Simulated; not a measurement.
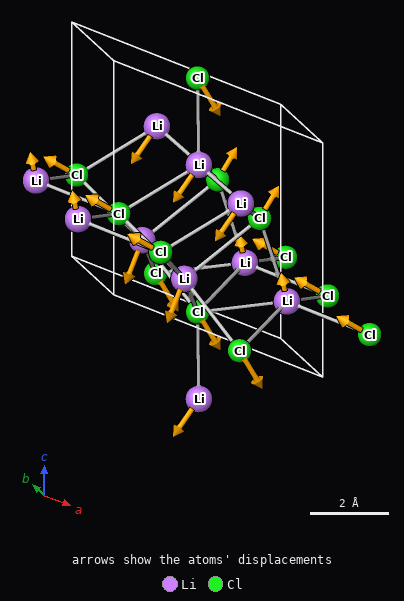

Lattice vibrations of crystalline LiCl (a generated structure), at the zone centre. The optical levels lie at 53, 105, 115, 129, 160, 162, 187, 200, 200, 221, 272, 292, 341, 385, 409 cm⁻¹. One mode is drawn. The orange arrows are the displacements of the atoms (eigenvector over the root of the mass), of arbitrary overall length and sign. A ball-and-stick model of the cell of the calculation, seen slightly off an axis.

Level of theory: DFT PBE, scalar-relativistic, plane waves, PAW. Set-up: plane-wave cutoff 420 eV; k-point mesh 4 × 6 × 4; occupations fixed; no spin polarisation.

Frequencies are those without the non-analytic (LO–TO) term.

To which level does it belong?

Answer. The level at 187 cm⁻¹. This is the A′ mode, optical level 7 of 15, counted from below, infrared- and Raman-active by symmetry. It stretches the Cl–Li bonds (2.49 Å); the kinetic energy is shared as Cl 85 %, Li 15 %. Its infrared intensity is 0.58 (D/Å)²/amu.

Cost: the PBE phonon run behind this needed 8.6 min of wall time on one thread of Arm Neoverse V1, with a peak memory of 0.97 GiB. Launch command: `dft run input.yaml --threads 1 --pin off --max-ram 2560MiB --backend cpu --events-out ev --progress --plain --runs-dir out`. The host was shared, and the program was a development build.
